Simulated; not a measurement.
**Run report: CdHgTe2, single-point calculation (part 1 of 2)**

System: CdHgTe2 (P-4m2, 4 atoms in the cell).
Method: DFT, PBE with spin-orbit coupling, plane waves, PAW.

The structure was built on a prototype by a generator; it need not be a known phase. The geometry comes from this level: r2SCAN.

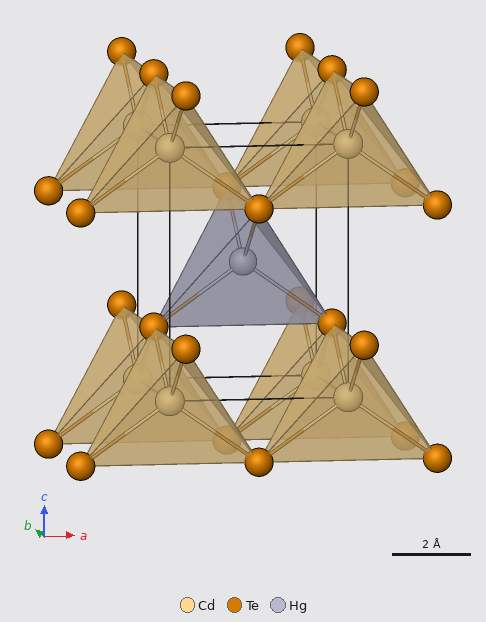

Figure 1. The structure as given in the input (polyhedral view of the cell of the calculation, seen slightly off an axis; polyhedra are completed across the faces of the cell).

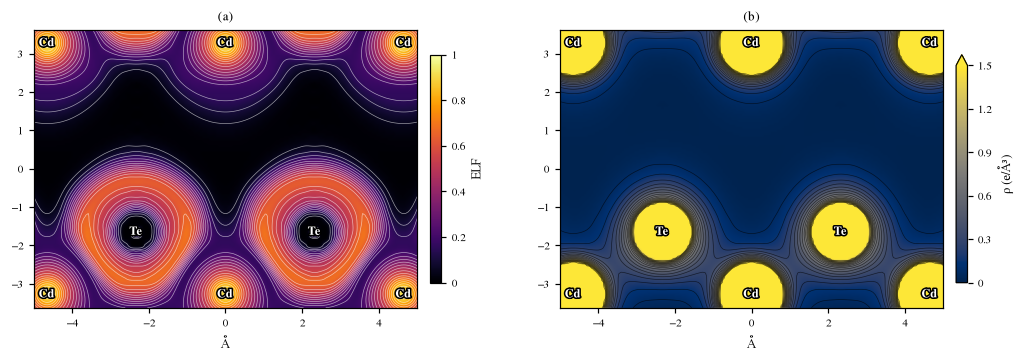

Figure 2. (a) ELF; (b) valence electron density on the (100) plane of the conventional cell. The plane passes through Cd and Te nuclei. Cd–Te (2.84 Å): the density is about 0.34 e/Å³ at the midpoint; the ELF is about 0.50 at the midpoint. Away from the nuclei the density in this plane falls to 0.005 e/Å³ at its lowest. The strong features right at Cd lie inside the PAW spheres (semicore, d or f shells) and say nothing about bonding. The fields are those of the smooth PAW valence density.

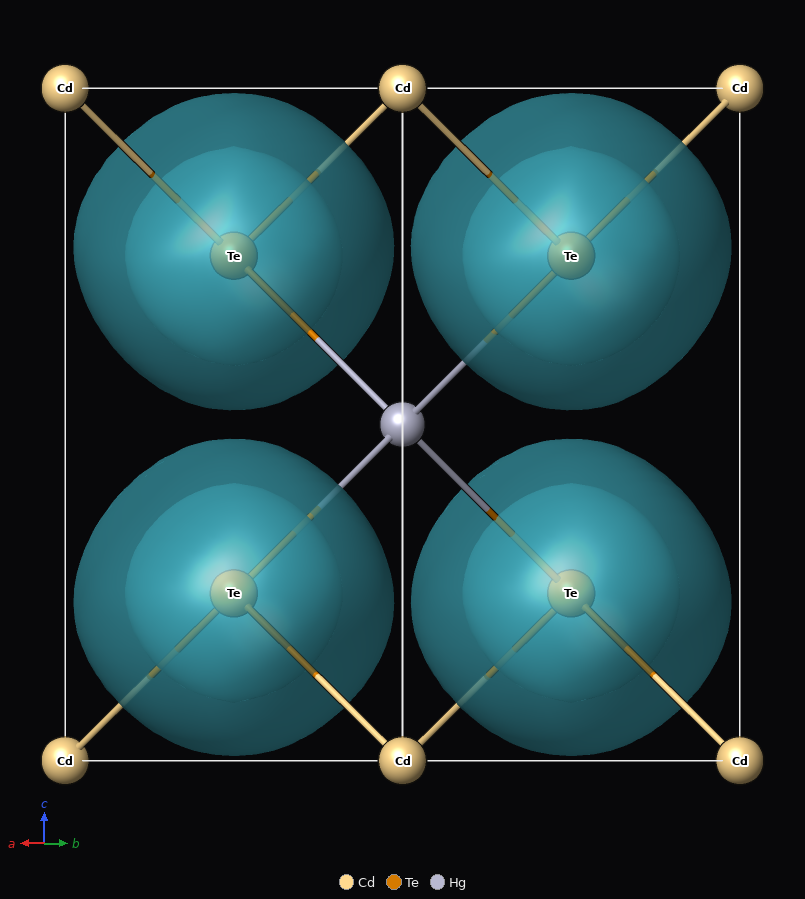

Figure 3. Isosurface of the ELF at 0.55 (cyan), seen along [110]. Only the valence region is drawn (cores and ρ < 0.01 e/Å³ removed). Sticks mark near contacts. The outline is the cell set on symmetry axes. Along the contacts the grid gives the following. Cd–Te (2.84 Å): the ELF is about 0.50 at the midpoint. Hg–Te (2.85 Å): the ELF peaks at about 0.60 in the valence shell of Te, 1.2 Å from its nucleus, and drops to about 0.25 between the two atoms.

These pictures come from the run below.

**Input**
```yaml
crystal:
  lattice:
    - [4.648320703, 0.0, 0.0]
    - [0.0, 4.648320703, 0.0]
    - [0.0, 0.0, 6.5494635374]
  atoms:
    - { symbol: Cd, position: [0.0, 0.0, 0.0] }
    - { symbol: Te, position: [0.0, 0.5, 0.2488625333] }
    - { symbol: Hg, position: [0.5, 0.5, 0.5] }
    - { symbol: Te, position: [0.5, 0.0, 0.7511374667] }
kpoints:
  mp_grid: { grid: [6, 6, 4] }
  band_path:
    path:
      - [0.0, 0.0, 0.0]
      - [0.0, 0.5, 0.0]
      - [0.5, 0.5, 0.0]
      - [0.0, 0.0, 0.5]
      - [0.0, 0.5, 0.5]
      - [0.5, 0.5, 0.5]
    npoints: 1
hamiltonian:
  xc: pbe
scf:
  occupations: { method: fermi_dirac, width: 0.02 }
  n_extra_bands: 10
magnetization:
  noncollinear: true
  spin_orbit: true
output:
  forces: true
  stress: true
  eigenvalues: true
  write_density: true
  write_potential: true
  elf: true
  volumetric_format: npy
```

Launch command:
```bash
dft run input.yaml --threads 2 --pin off --max-ram 2211MiB --backend cpu --events-out ev --progress --plain --runs-dir out
```

**What the program printed**
```
scf.n_extra_bands = 10 over 72 filled bands (N_el = 72.0): the run solves 82 bands
Engine: dft, x86_64-unknown-linux-gnu
Pseudopotentials: kind: paw_fr
Pseudopotential: Cd, paw_fr, valence charge 20, recommended cutoff 420 eV (normal), Cd.paw#standard-fr
Pseudopotential: Te, paw_fr, valence charge 16, recommended cutoff 420 eV (normal), Te.paw#standard-fr
Pseudopotential: Hg, paw_fr, valence charge 20, recommended cutoff 420 eV (normal), Hg.paw#standard-fr
Functional definition: PBE
  parameter kappa = 0.804
  parameter beta = 0.06672455060314922
  exchange = pbe_x(kappa = kappa, mu = beta*pi^2/3)
  correlation = pbe_c(beta = beta)
non-collinear run that drives no moment, with spin-orbit: no starting moment large enough to seed its density (crystal.atoms[].spin), no starting occupations that ask for one, no magnetisation constraint and no magnetic field, so the semilocal B_xc is pinned to zero
Crystal: 4 atoms, lattice volume = 141.514 Å³
Basis set: ecut = 420 eV, 2757 PW (Γ), exchange–correlation on 64×64×90 points (8 copies of the dense FFT grid, shifted against one another)
Bands: 82, of which v1, the nominal top of the filled ones, is band 72 counted from 1 (71 counted from 0)
Symmetry: 8 space group operations + 8 with time reversal
Magnetic group: BNS 115.284 (UNI 944), of the structure as read, at distance tolerance 5.2e-5 Å
k-points: 30 of 144 (time reversal used)
Projection manifold: j_resolved (fully-relativistic pseudo-atomic orbitals)
Non-local potential: Cd, projectors of the file, l = 0: 3, l = 1: 4, l = 2: 4, l = 3: 2
Non-local potential: Te, projectors of the file, l = 0: 2, l = 1: 4, l = 2: 4, l = 3: 4
Non-local potential: Hg, projectors of the file, l = 0: 3, l = 1: 4, l = 2: 4, l = 3: 2
PAW form: soft (Blöchl's): semilocal exchange-correlation on the pseudo side does not see the compensation charge
PAW one-centre angular grid: Cd, 590 points (default); XC on 64 Gauss nodes
PAW one-centre angular grid: Te, 590 points (default); XC on 64 Gauss nodes
PAW one-centre angular grid: Hg, 590 points (default); XC on 64 Gauss nodes
Initial density: superposition of atomic densities (chi_scale 0.1, normalization cell, long waves kept (reshape's long-wave potential 0.05 eV rms))
Initial wavefunctions: pseudopotential atomic-orbital guess
Functional: x = pbe(κ = 0.804, μ = 0.2195149727645171), c = pbe(β = 0.06672455060314922)
SCF iter   1: F=—  HF=-36078.479794 eV  |F-HF|=—  |Δ(HF+E_count)|=         —  Δρ=3.05e-2  dr2=2.47e0  dr2_m=0.00e0 (ungated)  ethr=3.10e-3  |M|=0.00e0 ∫|m|=0.00e0 μB  |m|>n=0.0e0 m-floor=0.0e0 τ_xc=0.0e0  β_m=0.30  ⟨swp⟩=9.1  Hψ=12459  notcnv=0
preconditioner: auto → none  [metal: Δε(μ)=0.020 eV  Ē_g=9.756 eV  σ=0.020 eV  W_gap=0.25  n_scr=36 (ndim 8)  ℏωp=18.7 eV  f_vac=0.178  D(μ)=0.33/eV (n_scr^D=0)  sad-step TF]
SCF iter   2: F=—  HF=-36078.183086 eV  |F-HF|=—  |Δ(HF+E_count)|=   2.97e-1  Δρ=2.04e-2  dr2=1.41e0  dr2_m=0.00e0 (ungated)  ethr=3.10e-3  |M|=0.00e0 ∫|m|=0.00e0 μB  |m|>n=0.0e0 m-floor=0.0e0 τ_xc=0.0e0  β_m=0.61  ⟨swp⟩=1.3  Hψ=2909  notcnv=0  defer=38
SCF iter   3: F=—  HF=-36077.892760 eV  |F-HF|=—  |Δ(HF+E_count)|=   2.90e-1  Δρ=6.59e-3  dr2=2.57e-1  dr2_m=0.00e0 (ungated)  ethr=1.95e-3  |M|=0.00e0 ∫|m|=0.00e0 μB  |m|>n=0.0e0 m-floor=0.0e0 τ_xc=0.0e0  β_m=0.52  ⟨swp⟩=4.2  Hψ=3716  notcnv=0  defer=125
SCF iter   4: F=—  HF=-36077.827234 eV  |F-HF|=—  |Δ(HF+E_count)|=   6.55e-2  Δρ=2.06e-3  dr2=4.74e-3  dr2_m=0.00e0 (ungated)  ethr=3.57e-4  |M|=0.00e0 ∫|m|=0.00e0 μB  |m|>n=0.0e0 m-floor=0.0e0 τ_xc=0.0e0  β_m=0.59  ⟨swp⟩=3.0  Hψ=3448  notcnv=0  defer=126
SCF iter   5: F=—  HF=-36077.828929 eV  |F-HF|=—  |Δ(HF+E_count)|=   1.69e-3  Δρ=7.29e-4  dr2=6.40e-4  dr2_m=0.00e0 (ungated)  ethr=6.59e-6  |M|=0.00e0 ∫|m|=0.00e0 μB  |m|>n=0.0e0 m-floor=0.0e0 τ_xc=0.0e0  β_m=0.58  ⟨swp⟩=2.0  Hψ=4549  notcnv=0  defer=126
SCF iter   6: F=—  HF=-36077.829081 eV  |F-HF|=—  |Δ(HF+E_count)|=   1.53e-4  Δρ=2.12e-4  dr2=5.16e-5  dr2_m=0.00e0 (ungated)  ethr=8.88e-7  |M|=0.00e0 ∫|m|=0.00e0 μB  |m|>n=0.0e0 m-floor=0.0e0 τ_xc=0.0e0  β_m=0.58  ⟨swp⟩=2.1  Hψ=3783  notcnv=0  defer=126
SCF iter   7: F=—  HF=-36077.829161 eV  |F-HF|=—  |Δ(HF+E_count)|=   7.99e-5  Δρ=8.31e-5  dr2=9.44e-6  dr2_m=0.00e0 (ungated)  ethr=7.17e-8  |M|=0.00e0 ∫|m|=0.00e0 μB  |m|>n=0.0e0 m-floor=0.0e0 τ_xc=0.0e0  β_m=0.54  ⟨swp⟩=2.0  Hψ=4448  notcnv=0  defer=126
SCF iter   8: F=—  HF=-36077.829161 eV  |F-HF|=—  |Δ(HF+E_count)|=   3.63e-7  Δρ=1.76e-5  dr2=3.90e-7  dr2_m=0.00e0 (ungated)  ethr=1.31e-8  |M|=0.00e0 ∫|m|=0.00e0 μB  |m|>n=0.0e0 m-floor=0.0e0 τ_xc=0.0e0  β_m=0.58  ⟨swp⟩=2.0  Hψ=4322  notcnv=0  defer=126
SCF iter   9: F=-36077.829161 eV  HF=-36077.829161 eV  |F-HF|=1.00e-8  |Δ(HF+E_count)|=   1.90e-7  Δρ=4.44e-6  dr2=3.79e-8  dr2_m=0.00e0 (ungated)  ethr=1.39e-10  |M|=0.00e0 ∫|m|=0.00e0 μB  |m|>n=0.0e0 m-floor=0.0e0 τ_xc=0.0e0  ⟨swp⟩=16.8  Hψ=18762  notcnv=0
SCF 1 converged in 9 iterations: F = -36077.829161 eV  dr2 = 3.79e-8
  greatest PAW one-centre occupation: 1.000 electrons in one spin orbital (limit 2), on the Hg atom at site 2 (counted from 0), in its partial waves of l = 0
NSCF: frozen V_eff on 6 k-points
SCF converged after 9 iterations
Magnetization: |M| = 0.0000 μB,  M = (+0.0000, +0.0000, +0.0000) μB
Absolute magnetization: 0.0000 μB (∫|m|)
  site 0: m = (+0.0000, +0.0000, +0.0000) μB, |m| = 0.0000 μB  (R = 1.17 Å)
  site 1: m = (+0.0000, +0.0000, +0.0000) μB, |m| = 0.0000 μB  (R = 1.17 Å)
  site 2: m = (+0.0000, +0.0000, +0.0000) μB, |m| = 0.0000 μB  (R = 1.17 Å)
  site 3: m = (+0.0000, +0.0000, +0.0000) μB, |m| = 0.0000 μB  (R = 1.17 Å)
Free energy (F): -36077.829161 eV
Harris-Foulkes:  -36077.829161 eV  (|F-HF|=1.00e-8)
Internal energy: -36077.828776 eV  (E = F + TS)
E sigma→0 (E₀):  -36077.828969 eV
Entropy (-TS):   -0.000385 eV (-0.096 meV/atom)
Fermi energy:    7.724207 eV
--- Per-component energies (eV) ---
  E_band       = -1603.721399
  E_kinetic    = 1469.596895
  E_local      = -10400.984714  (includes V_loc(G=0)·N_el)
  E_nonlocal   = -530.899376
  E_hartree    = 5142.198740
  E_xc         = -645.867493
  E_vxc        = -692.208739  (∫ρ·V_xc dr)
  E_paw        = -23389.883130  (= ΣΔE_a)
  E_vpaw       = -1733.623205  (= ΣTr[D̂ρ^β])
  E_aug_tail   = 0.000476  (compensation charges beyond the density's cutoff)
  E_ewald      = -7721.990174
  E_smearing   = -0.000385  (= −TS)
  E_closure    = -0.000000  (closes the sum)
  Σ components = -36077.829161   (vs F -36077.829161, Δ=0.00e0)
--- Forces (eV/Å), atoms counted from 1 ---
  atom   1  Cd    -0.00000000     0.00000000     0.00000000
  atom   2  Te     0.00000000     0.00000000     0.02936831
  atom   3  Hg     0.00000000     0.00000000     0.00000000
  atom   4  Te     0.00000000     0.00000000    -0.02936831
  max |Σ_I F_I| component: 1.41e-17 eV/Å
--- Stress (GPa, compression-positive) ---
        1.036955       0.000000      -0.000000
        0.000000       1.036955       0.000000
       -0.000000       0.000000       1.024531
  P = ⅓ Tr σ = 1.0328 GPa (10.328 kbar)
--- Band table (eV; the first three rows and the last of 30) ---
  k-point 0: bands = ["-106.7935", "-106.7935", "-94.7474", "-94.7474", "-68.8761", "-68.8761", "-59.8586", "-59.8586", "-54.0378", "-54.0378", "-54.0376", "-54.0376", "-50.6151", "-50.6151", "-50.6133", "-50.6133", "-29.6612", "-29.6612", "-29.6611", "-29.6611", "-29.6405", "-29.6405", "-29.6404", "-29.6404", "-28.2009", "-28.2009", "-28.2007", "-28.2007", "-28.1849", "-28.1849", "-28.1846", "-28.1846", "-28.1733", "-28.1733", "-28.1733", "-28.1733", "-3.8418", "-3.8418", "-3.2662", "-3.2662", "-1.1887", "-1.1887", "-1.0891", "-1.0891", "-0.5335", "-0.5335", "-0.5021", "-0.5021", "-0.4169", "-0.4169", "-0.1696", "-0.1696", "0.0602", "0.0602", "1.4908", "1.4908", "1.5088", "1.5088", "1.8002", "1.8002", "2.8200", "2.8200", "5.3693", "5.3693", "5.6409", "5.6409", "6.9116", "6.9116", "7.3720", "7.3720", "7.7240", "7.7240", "7.7244", "7.7244", "9.7954", "9.7954", "10.1032", "10.1032", "11.3795", "11.3795", "12.1606", "12.1606"]
```

The run behind this (4 atoms in its input) took 71 s on 2 threads of Intel Xeon Platinum 8259CL (Skylake/Cascade Lake). The host was shared with other jobs. The program was a development build.
